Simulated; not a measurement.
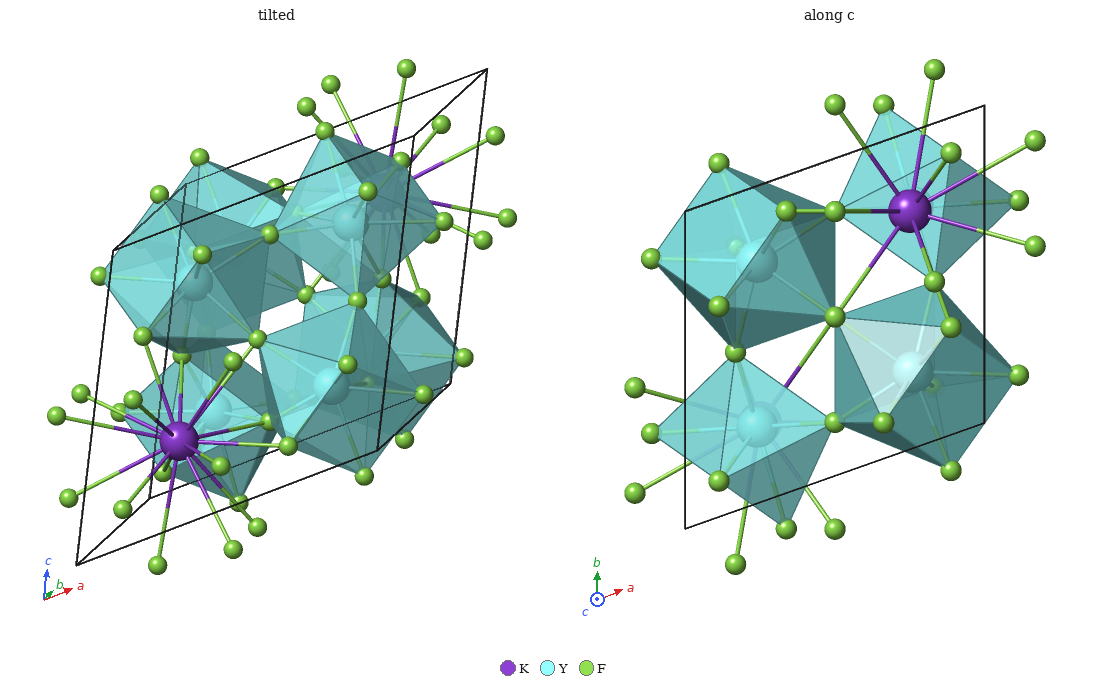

The crystal in a polyhedral representation, seen slightly off an axis and along the c axis. Atoms at the boundary of the unit cell (the box) are drawn once for each face, edge or corner they touch. Some neighbours outside the box are added. Cell: a = 8.163 Å, b = 8.163 Å, c = 8.163 Å, α = 60.00°, β = 60.00°, γ = 60.00°.

What structure is drawn here?

- The solid is KY$_{3}$F$_{10}$.
- It is face-centred cubic, space group Fm-3m (No. 225).
- Atoms per cell: 28 (2 K, 6 Y, 20 F).
- About every K there are 16 F at about 2.7 to 3.2 Å. The coordination shell of Y holds eight F at about 2.2 to 2.4 Å. F takes two kinds of site: eight a cell with three Y and one K in a distorted tetrahedral arrangement (about 2.4 Å to Y, 2.7 Å to K); twelve a cell with two K and two Y (about 3.2 Å to K, 2.2 Å to Y).
- The bonds build a three-dimensional framework.

The initial geometry was a structure as deposited in the Crystallography Open Database. Earlier steps of the study may have refined or changed the cell and positions. It was run through an electronic-structure code as a DFT input.

Timing: the run behind this (28 atoms in its input) needed 78 s on one thread of Intel Xeon Platinum 8259CL (Skylake/Cascade Lake). Launch command: `dft run input.yaml --threads 1 --pin off --max-ram 3072MiB --backend cpu --events-out ev --progress --plain --runs-dir out`. The host was shared, so the time is rough. The program was a development build.
